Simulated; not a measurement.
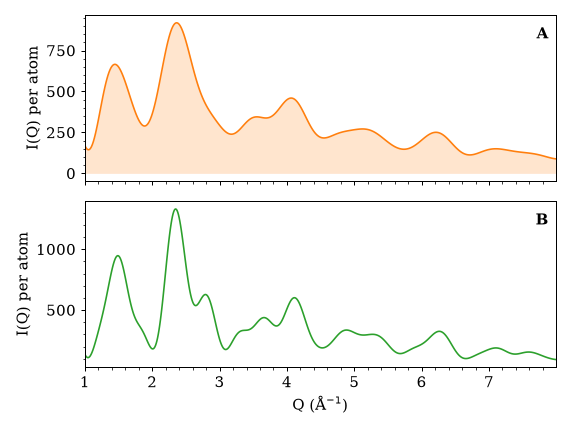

X-ray scattering of spheres cut from the crystal structure of LaMg₃ (Fm-3m, a = 7.518 Å, b = 7.518 Å, c = 7.518 Å, α = 90.00°, β = 90.00°, γ = 90.00°), calculated atom by atom with the Debye equation (B = 0.5 Å², no relaxation of the surface). It is based on the input geometry of an electronic-structure calculation (not necessarily at equilibrium).

The spheres are 14 and 20 Å across. Which curve is which?

Answer. curve A: 14 Å (59 atoms); curve B: 20 Å (169 atoms). Peak widths go roughly as 2π/D, so the largest sphere has the sharpest peaks.

Index the main peaks of the largest sphere.

Answer. Q ≈ 1.49 Å⁻¹: 111 + 200; Q ≈ 2.35 Å⁻¹: 220; Q ≈ 2.79 Å⁻¹: 311 + 222; Q ≈ 3.66 Å⁻¹: 331 + 420; Q ≈ 4.11 Å⁻¹: 422; Q ≈ 6.26 Å⁻¹: 642 + 731/553.

Time and hardware: the PBEsol single point behind this (4 atoms in its input) needed 2.3 s on 4 threads (processor not recorded). The program was a development build.
